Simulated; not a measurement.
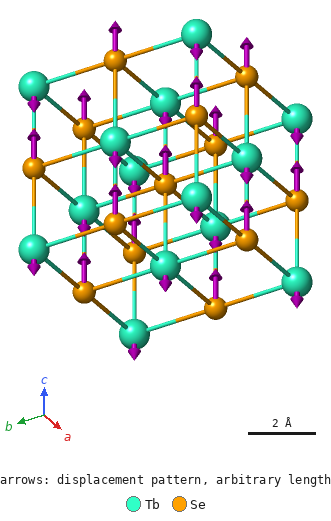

The lowest optical mode of crystalline TbSe (a generated structure), space group Fm-3m (No. 225), at the zone centre. Displacements are drawn as purple arrows; their common scale and sign are arbitrary. The picture is a ball-and-stick view of the conventional cell (4 times the calculation's cell), seen from a free direction. Lengths and directions refer to the drawn axes.

Theory: DFT PBE, scalar-relativistic, plane waves, PAW; 4f electrons in the core of a trivalent norm-conserving potential. Set-up: plane-wave cutoff 690 eV; k-point mesh 16 × 16 × 16; occupations fermi dirac; smearing width 0.15 eV; no spin polarisation.

The frequencies depend somewhat on the k-mesh and the smearing.

Question: Is the structure stable against all modes at this point?

Answer: Yes: this softest mode has a real frequency, and so have all others here. That speaks for this wave vector alone: the rest of the zone isn't judged here. This is the T₁u mode (triply degenerate; one member of the set is drawn) at 179 cm⁻¹, the only optical level, infrared-active by symmetry. The Se sublattice moves against the Tb sublattice, along c; it stretches short Se–Tb bonds (2.89 Å); the kinetic energy is shared as Se 67 %, Tb 33 %. In this calculation the crystal has no gap, so free carriers would screen its infrared response.

Cost: the PBE phonon run behind this needed 3.2 min of wall time on one thread of Intel Xeon Platinum 8375C (Ice Lake), with a peak memory of 1.7 GiB. The command was `dft run input.yaml --threads 1 --pin off --max-ram 2560MiB --backend cpu --events-out ev --progress --plain --runs-dir out`. The host was shared, so the time is rough. The program was a development build.
